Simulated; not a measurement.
Single-point calculation, with input and output: In₂SbAs (part 2 of 2)

In₂SbAs (R3m, 4 atoms in the cell); DFT, HSE06, plane waves, PAW, no spin polarisation; cutoff 420 eV, 4×4×4 k-mesh, Fermi–Dirac smearing of 0.02 eV. The structure was built on a prototype by a generator; it need not be a known phase. The geometry comes from this level: r2SCAN.

Geometry of the input (Å; fractional positions):
```
2.2412  1.2940  7.3197
-2.2412  1.2940  7.3197
0.0000  -2.5880  7.3197
As -0.0004  -0.0004  -0.0004
Sb 0.5005  0.5005  0.5005
In 0.6297  0.6297  0.6297
In 0.1201  0.1201  0.1201
```

**Output, continued**
```
  k-point 0: bands = ["-31.8204", "-31.8204", "-31.8204", "-31.8134", "-31.8134", "-23.6918", "-23.6837", "-23.6837", "-23.6608", "-23.6608", "-9.5976", "-9.5382", "-9.5382", "-9.4620", "-9.4620", "-9.3950", "-9.3502", "-9.3502", "-9.2625", "-9.2625", "-5.5515", "-3.6986", "0.8093", "5.6291", "5.6291", "6.6445", "6.8362", "6.9949", "6.9949", "8.5243", "10.8934", "10.8934", "10.9331"]
  k-point 1: bands = ["-31.8205", "-31.8204", "-31.8204", "-31.8133", "-31.8133", "-23.6912", "-23.6840", "-23.6833", "-23.6608", "-23.6597", "-9.6081", "-9.5473", "-9.5241", "-9.4671", "-9.4579", "-9.3953", "-9.3533", "-9.3376", "-9.2693", "-9.2619", "-5.0775", "-3.3106", "0.9544", "3.2784", "3.8684", "5.1086", "5.8137", "6.0124", "9.0313", "9.7880", "10.4597", "11.8848", "12.3139"]
  k-point 2: bands = ["-31.8205", "-31.8203", "-31.8203", "-31.8133", "-31.8133", "-23.6907", "-23.6843", "-23.6830", "-23.6607", "-23.6585", "-9.6278", "-9.5465", "-9.5126", "-9.4714", "-9.4512", "-9.4085", "-9.3447", "-9.3269", "-9.2757", "-9.2590", "-4.4043", "-2.8874", "0.9715", "1.1789", "3.9659", "4.1132", "4.7122", "5.3285", "9.1447", "9.6748", "11.2731", "11.5378", "12.9060"]
  k-point 12: bands = ["-31.8204", "-31.8204", "-31.8204", "-31.8134", "-31.8134", "-23.6919", "-23.6837", "-23.6837", "-23.6608", "-23.6608", "-9.5947", "-9.5372", "-9.5372", "-9.4607", "-9.4607", "-9.3987", "-9.3523", "-9.3523", "-9.2628", "-9.2628", "-5.3257", "-4.2046", "2.8818", "3.0894", "5.8011", "5.8011", "6.6558", "6.6558", "7.8048", "9.0867", "11.5878", "11.5878", "11.7049"]
```

**File bands.tsv**
```
# k_distance	band_0	band_1	band_2	band_3	band_4	band_5	band_6	band_7	band_8	band_9	band_10	band_11	band_12	band_13	band_14	band_15	band_16	band_17	band_18	band_19	band_20	band_21	band_22	band_23	band_24	band_25	band_26	band_27	band_28	band_29	band_30	band_31	band_32
# fermi_ev = 6.995007
# lock_threshold_ev = 1e-6
# [0, 0, 0] at k_distance = 0.000000
# [-0.5, -0.5, -0.5] at k_distance = 0.429198
# [-0.5, -0.1875009731, -0.8124990269] at k_distance = 1.305272
# [-0.1875009731, 0.1875009731, -0.5] at k_distance = 1.608762
# [0, 0, -0.5] at k_distance = 2.134411
# [0, 0.3437504865, -0.3437504865] at k_distance = 2.637680
# [-0.3437504865, 0, -0.6562495135] at k_distance = 2.928249
# [-0.5, 0, -0.5] at k_distance = 3.366286
# [-0.1, -0.1, -0.1] at k_distance = 4.199989
# levels_relative_to = fermi_ev
# free_energy_ev = -22550.333987
# largest_residual_norms_ev = 1.907e-4 2.346e-4 2.160e-4 2.248e-4 2.269e-4 7.770e-5 7.713e-5 7.727e-5 8.325e-5 8.179e-5 2.911e-4 3.031e-4 3.090e-4 3.652e-4 3.707e-4 2.619e-4 3.186e-4 3.326e-4 3.792e-4 3.884e-4 2.572e-4 3.801e-4 8.354e-4 5.872e-4 5.911e-4 7.657e-4 6.719e-4 6.558e-4 7.850e-4 1.081e-3 1.162e-3 1.070e-3 1.413e-3
0.000000	-38.815416	-38.815416	-38.815400	-38.808357	-38.808357	-30.686834	-30.678713	-30.678713	-30.655789	-30.655789	-16.592653	-16.533241	-16.533241	-16.457013	-16.457013	-16.390001	-16.345184	-16.345184	-16.257458	-16.257458	-12.546502	-10.693570	-6.185727	-1.365863	-1.365863	-0.350507	-0.158759	-0.000062	-0.000062	1.529319	3.898407	3.898407	3.938119
0.429198	-38.815422	-38.815422	-38.815420	-38.808366	-38.808366	-30.686860	-30.678718	-30.678718	-30.655792	-30.655792	-16.589719	-16.532172	-16.532172	-16.455741	-16.455741	-16.393700	-16.347330	-16.347330	-16.257801	-16.257801	-12.320693	-11.199584	-4.113161	-3.905648	-1.193910	-1.193910	-0.339253	-0.339253	0.809822	2.091659	4.592785	4.592785	4.709881
1.305272	-38.815421	-38.815399	-38.815364	-38.808316	-38.808313	-30.685471	-30.678900	-30.678402	-30.654693	-30.654275	-16.619786	-16.547492	-16.510340	-16.460901	-16.453897	-16.394920	-16.338353	-16.324120	-16.264030	-16.261214	-11.255392	-9.635124	-6.175376	-6.083308	-3.515579	-3.240964	-2.186041	-1.897167	2.581201	2.704575	4.570263	5.346942	5.899120
1.608762	-38.815421	-38.815399	-38.815364	-38.808316	-38.808313	-30.685471	-30.678900	-30.678402	-30.654693	-30.654275	-16.619786	-16.547492	-16.510340	-16.460901	-16.453897	-16.394920	-16.338353	-16.324120	-16.264030	-16.261214	-11.255392	-9.635124	-6.175376	-6.083308	-3.515579	-3.240964	-2.186041	-1.897167	2.581201	2.704575	4.570263	5.346942	5.899120
2.134411	-38.815502	-38.815349	-38.815331	-38.808326	-38.808309	-30.685709	-30.679263	-30.677995	-30.655704	-30.653489	-16.622832	-16.541487	-16.507585	-16.466454	-16.446199	-16.403549	-16.339675	-16.321932	-16.270661	-16.253991	-11.399305	-9.882404	-6.023474	-5.816127	-3.029079	-2.881769	-2.282832	-1.666465	2.149739	2.679839	4.278058	4.542784	5.911036
2.637680	-38.815415	-38.815396	-38.815362	-38.808313	-38.808310	-30.685455	-30.678880	-30.678414	-30.654613	-30.654335	-16.619730	-16.547276	-16.510445	-16.460618	-16.454093	-16.395085	-16.338393	-16.324090	-16.263462	-16.261850	-11.249746	-9.623432	-6.165143	-6.086109	-3.612807	-3.192218	-2.253936	-1.900036	2.400099	3.343037	4.212283	5.051994	6.014914
2.928249	-38.815415	-38.815396	-38.815362	-38.808313	-38.808310	-30.685455	-30.678880	-30.678414	-30.654613	-30.654335	-16.619730	-16.547276	-16.510445	-16.460618	-16.454093	-16.395085	-16.338393	-16.324090	-16.263462	-16.261850	-11.249746	-9.623432	-6.165143	-6.086109	-3.612807	-3.192218	-2.253936	-1.900036	2.400099	3.343037	4.212283	5.051994	6.014914
3.366286	-38.815499	-38.815343	-38.815331	-38.808325	-38.808302	-30.685712	-30.679252	-30.677982	-30.655708	-30.653482	-16.626146	-16.543991	-16.509203	-16.468266	-16.446690	-16.398122	-16.338320	-16.319836	-16.269607	-16.253637	-11.419309	-9.751850	-6.408654	-6.166528	-2.623838	-2.567327	-1.189585	-1.128724	1.035343	1.872691	2.071103	4.723459	4.743865
4.199989	-38.815418	-38.815418	-38.815404	-38.808361	-38.808361	-30.686839	-30.678715	-30.678715	-30.655794	-30.655794	-16.592379	-16.533141	-16.533141	-16.456900	-16.456900	-16.390354	-16.345387	-16.345387	-16.257495	-16.257495	-12.529351	-10.740944	-6.076559	-1.352666	-1.352666	-0.937805	-0.030583	-0.030583	0.263086	1.621618	3.937253	3.951221	3.951221
```

**File rho_z.tsv**
```
# z_ang	rho[e/angstrom^3]
# format = dft-planar-average/11
# lattice	2.241236552	1.293978526	7.319676982
# lattice	-2.241236552	1.293978526	7.319676982
# lattice	0.000000000	-2.587957053	7.319676982
# sites	4
# site	33	0.000000000	0.000000000	-0.007932175
# site	51	0.000000000	0.000000000	10.991172607
# site	49	0.000000000	0.000000000	13.827936871
# site	49	0.000000000	0.000000000	2.637611380
0.000000	7.241484e-1
0.258790	7.372561e-1
0.517581	6.813996e-1
0.776371	5.995677e-1
1.035161	5.183801e-1
1.293952	4.408326e-1
1.552742	3.652079e-1
1.811532	2.965293e-1
2.070323	2.436862e-1
2.329113	2.144171e-1
2.587903	2.146369e-1
2.846694	2.501486e-1
3.105484	3.249507e-1
3.364274	4.320377e-1
3.623065	5.451133e-1
3.881855	6.275226e-1
4.140645	6.566617e-1
4.399436	6.379032e-1
4.658226	5.919305e-1
4.917016	5.332930e-1
5.175807	4.654458e-1
5.434597	3.909197e-1
5.693387	3.180164e-1
5.952178	2.578423e-1
6.210968	2.201428e-1
6.469758	2.136615e-1
6.728549	2.492339e-1
6.987339	3.380826e-1
7.246129	4.761454e-1
7.504920	6.250856e-1
```

**File v_z.tsv**
```
# z_ang	v_es[eV]	v_tot[eV]
# format = dft-planar-average/11
# xc	hse06
# density_cutoff_ev	1680
# datasets	As=:simpson_from_first_knot:soft:fock:shift=0	Sb=:simpson_from_first_knot:soft:fock:shift=0	In=:simpson_from_first_knot:soft:fock:shift=0
# lattice	2.241236552	1.293978526	7.319676982
# lattice	-2.241236552	1.293978526	7.319676982
# lattice	0.000000000	-2.587957053	7.319676982
# sites	4
# site	33	0.000000000	0.000000000	-0.007932175
# site	51	0.000000000	0.000000000	10.991172607
# site	49	0.000000000	0.000000000	13.827936871
# site	49	0.000000000	0.000000000	2.637611380
0.000000	5.550649e0	-1.849666e0
0.258790	5.141914e0	-2.369044e0
0.517581	4.763430e0	-2.807900e0
0.776371	4.489822e0	-3.087147e0
1.035161	4.396912e0	-3.134414e0
1.293952	4.540897e0	-2.908875e0
1.552742	4.899530e0	-2.445416e0
1.811532	5.327582e0	-1.895320e0
2.070323	5.649665e0	-1.449575e0
2.329113	5.807536e0	-1.186428e0
2.587903	5.838616e0	-1.099556e0
2.846694	5.709240e0	-1.249271e0
3.105484	5.333694e0	-1.719048e0
3.364274	4.778295e0	-2.432212e0
3.623065	4.189628e0	-3.213354e0
3.881855	3.671688e0	-3.910219e0
4.140645	3.297944e0	-4.416486e0
4.399436	3.113421e0	-4.671094e0
4.658226	3.135642e0	-4.652767e0
4.917016	3.360194e0	-4.371504e0
5.175807	3.770399e0	-3.858767e0
5.434597	4.334702e0	-3.167554e0
5.693387	4.958826e0	-2.405912e0
5.952178	5.492655e0	-1.730526e0
6.210968	5.879805e0	-1.206186e0
6.469758	6.177297e0	-8.045105e-1
6.728549	6.386350e0	-5.610956e-1
6.987339	6.404259e0	-5.880942e-1
7.246129	6.226181e0	-8.780990e-1
7.504920	5.927124e0	-1.327089e0
```

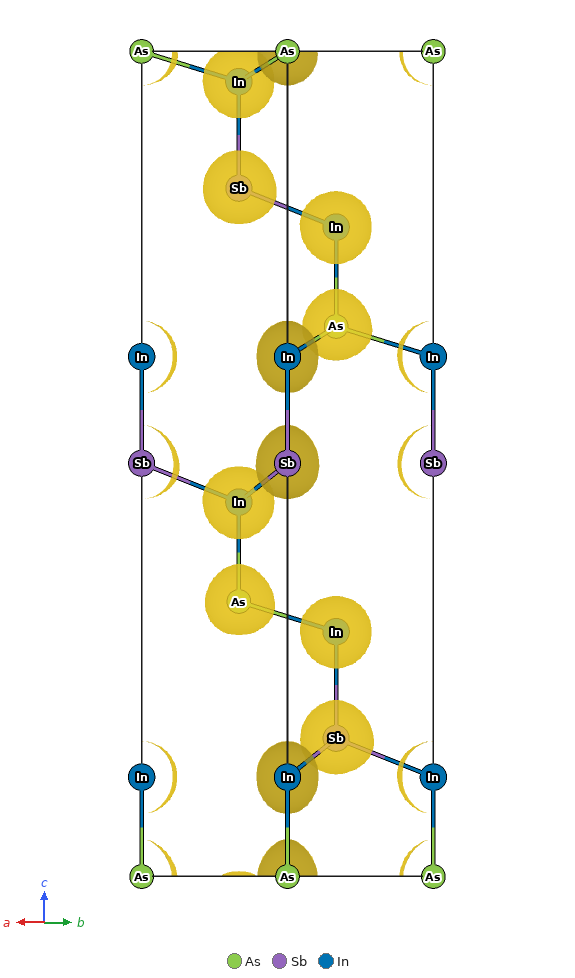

**Figure 1.** Isosurface of the valence pseudo-density at 0.6 e/Å³ (yellow), seen along [110]. Sticks mark near contacts. The outline is the cell set on symmetry axes. At this value the density breaks into separate islands; it holds about 70 % of the electrons treated as valence (semicore included). It is pinched off along the In–As (2.65 Å), In–Sb (2.79 Å), In–As (2.71 Å) and In–Sb (2.84 Å) contacts. On the grid the lowest density along these lines, outside the cores, is 0.4 e/Å³ (In–As, 2.65 Å), 0.37 e/Å³ (In–Sb, 2.79 Å), 0.36 e/Å³ (In–As, 2.71 Å) and 0.35 e/Å³ (In–Sb, 2.84 Å). The fields are those of the smooth PAW valence density.

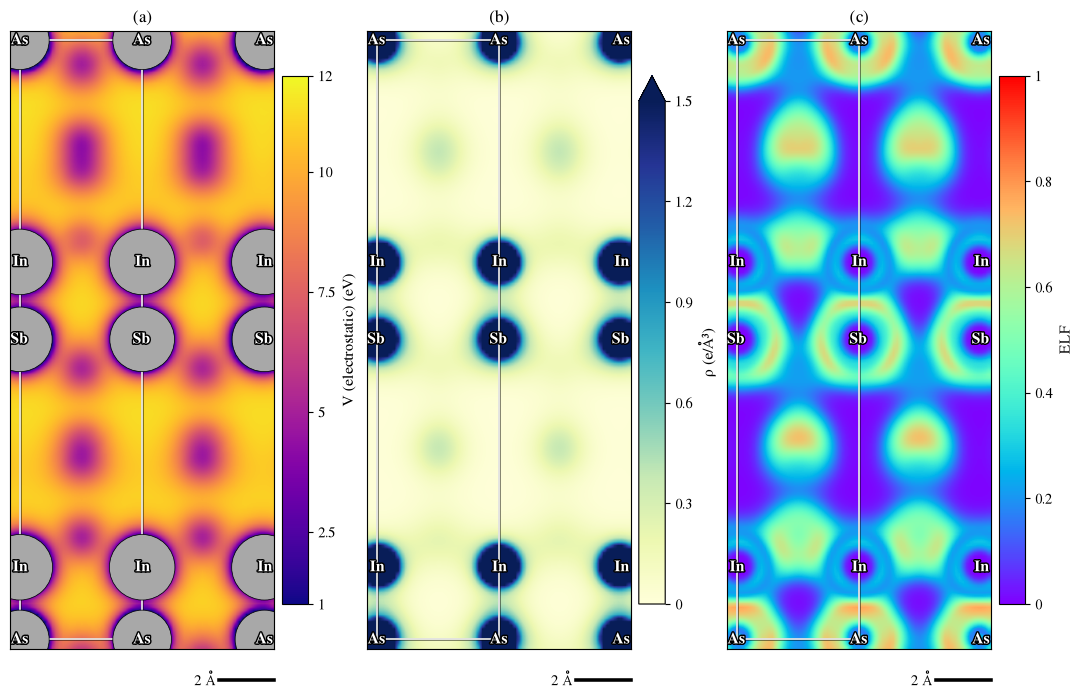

**Figure 2.** (a) electrostatic potential energy of an electron; (b) valence charge density (pseudo); (c) electron localisation function on the (010) plane of the conventional cell. Grey discs, where drawn, cover atomic cores. Atoms in the plane: As, Sb and In. In–As (2.65 Å): the density is about 0.41 e/Å³ at the midpoint; the ELF peaks at about 0.75 between the atoms, which marks a shared electron pair. In–Sb (2.84 Å): the density is about 0.35 e/Å³ at the midpoint; the ELF peaks at about 0.70 between the atoms. Away from the nuclei the density in this plane falls to 0.008 e/Å³ at its lowest. Outside the cores the potential energy rises away from the atoms and is highest about 2.6 Å from the nearest atoms; outside the discs it spans about 10 eV, and its zero is arbitrary.

The HSE06 single point behind this (4 atoms in its input) took 4.1 min of wall time on 2 threads of Arm Neoverse V1, with a peak memory of 1.5 GiB. The command was `dft run input.yaml --threads 2 --pin off --max-ram 2211MiB --backend cpu --events-out ev --progress --plain --runs-dir out`. The host was shared with other jobs. The program was a development build.
